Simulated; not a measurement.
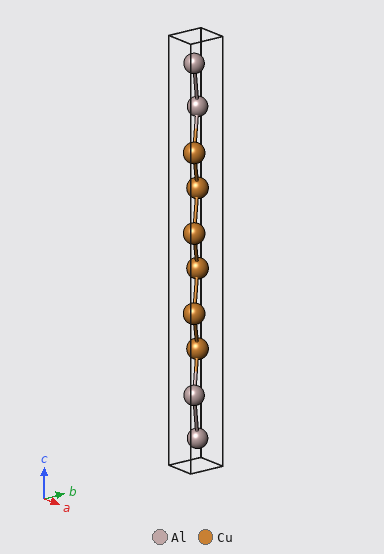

Drawn in the ball-and-stick manner and seen slightly off an axis. The box is the conventional unit cell; atoms on or close to its faces, edges and corners are drawn wherever they repeat. Cell: a = 2.70 Å, b = 2.70 Å, c = 21.72 Å, α = 90.00°, β = 90.00°, γ = 120.00°.

The structure was taken from a structure type filled with these elements by a generator (whether the compound takes this form wasn't checked). Earlier steps of the study may have refined or changed the cell and positions. The program was used for an electronic-structure calculation on it.

**In words:**

The solid is Al₂Cu₃. Space group P-3m1 (No. 164), lattice primitive hexagonal. Content of the cell: 4 Al, 6 Cu (Z = 2). Numbers of contacts at bonding distance: Al 12 and Cu 12.

Computational set-up: DFT PBE, scalar-relativistic, plane waves, PAW, E_cut = 420 eV, 18×18×2 k-points, Gaussian smearing of 0.1 eV, no spin polarisation.

**Is it conducting or gapped at this level?**

No gap: in this calculation bands cross the Fermi level.

**How are the electrons shared out in a Bader analysis?**

Al +0.03 to +0.31 e; Cu -0.33 to 0.00 e.

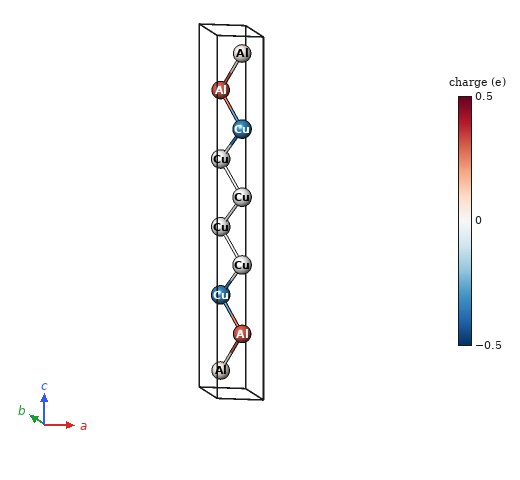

The atoms coloured by those charges. The run's cell of 10 atoms is drawn.

**Do the forces and the stress vanish for this geometry?**

Yes. All forces vanish to within 0.01 eV/Å. The pressure is 0.0 GPa, close to zero.

Time and hardware: the PBE single point behind this (10 atoms in its input) took 8.2 min of wall time on one thread of Intel Xeon at 2.5 GHz (Skylake/Cascade Lake), with a peak memory of 1.2 GiB. Command: `dft run input.yaml --threads 1 --pin off --max-ram 2560MiB --backend cpu --events-out ev --progress --plain --runs-dir out`. The host was shared with other jobs. The program was a development build.
